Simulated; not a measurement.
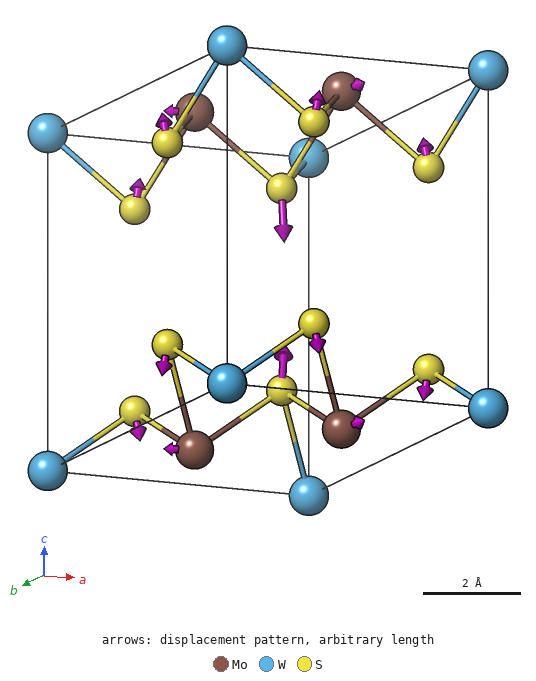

One vibrational mode of solid Mo2WS6 (a generated structure) at the zone centre. Displacements are drawn as purple arrows; their common scale and sign are arbitrary. A ball-and-stick model of the cell of the calculation, seen from a free direction.

Computed with an electronic-structure code, DFT PBE, scalar-relativistic, plane waves, PAW.

The input:
```yaml
crystal:
  lattice:
    - [5.5201523966, 2.89e-08, 0.0]
    - [-2.7600762233, 4.7805921938, 0.0]
    - [0.0, 0.0, 7.7830382159]
  atoms:
    - { symbol: Mo, position: [0.3333333333, 0.6666666667, 0.0] }
    - { symbol: Mo, position: [0.6666666667, 0.3333333333, 0.0] }
    - { symbol: W, position: [0.0, 0.0, 0.0] }
    - { symbol: S, position: [0.3328501797, 0.0, 0.2010377562] }
    - { symbol: S, position: [0.0, 0.3328501797, 0.2010377562] }
    - { symbol: S, position: [0.6671498203, 0.6671498203, 0.2010377562] }
    - { symbol: S, position: [0.3328501797, 0.0, 0.7989622438] }
    - { symbol: S, position: [0.0, 0.3328501797, 0.7989622438] }
    - { symbol: S, position: [0.6671498203, 0.6671498203, 0.7989622438] }
basis:
  ecutwfc: 420
kpoints:
  mp_grid: { grid: [6, 6, 4] }
hamiltonian:
  xc: pbe
scf:
  occupations: { method: fixed }
output:
  eigenvalues: true
phonons:
  method: dfpt
  dielectric: true
  rigid_motions: translations
  eigenvectors: true
  qmesh: [2, 2, 1]
  temperatures: { t_max: 1000, t_step: 100 }
  qpath:
    path:
      - [[0.0, 0.0, 0.0], [0.5, 0.0, 0.0], [0.33333333, 0.33333333, 0.0], [0.0, 0.0, 0.0], [0.0, 0.0, 0.5], [0.5, 0.0, 0.5], [0.33333333, 0.33333333, 0.5], [0.0, 0.0, 0.5]]
      - [[0.5, 0.0, 0.5], [0.5, 0.0, 0.0]]
      - [[0.33333333, 0.33333333, 0.5], [0.33333333, 0.33333333, 0.0]]
    npoints: 8
```

Launched with:
```bash
dft run input.yaml --threads 4 --pin off --max-ram 8192MiB --backend cpu --events-out ev --progress --plain --runs-dir out
```

Frequencies are those without the non-analytic (LO–TO) term.

Question: What mode is this, and where does it lie in the spectrum?

Answer: This is the E′ mode (doubly degenerate; one member of the set is drawn) at 47.6 meV, optical level 14 of 16, counted from below, infrared- and Raman-active by symmetry. Of the bonds it mainly stretches Mo–S, some lengthening while others shorten; the kinetic energy is shared as S 79 %, Mo 20 %, W 1 %.

Limits of the set-up: layers or molecules are held without a dispersion correction, so any spacing between them is unreliable.

Time and hardware: the PBE phonon run behind this took 8.2 min of wall time on 4 threads of AMD EPYC 7R43 (Zen 3), with a peak memory of 3.2 GiB. The host was shared, and the program was a development build.
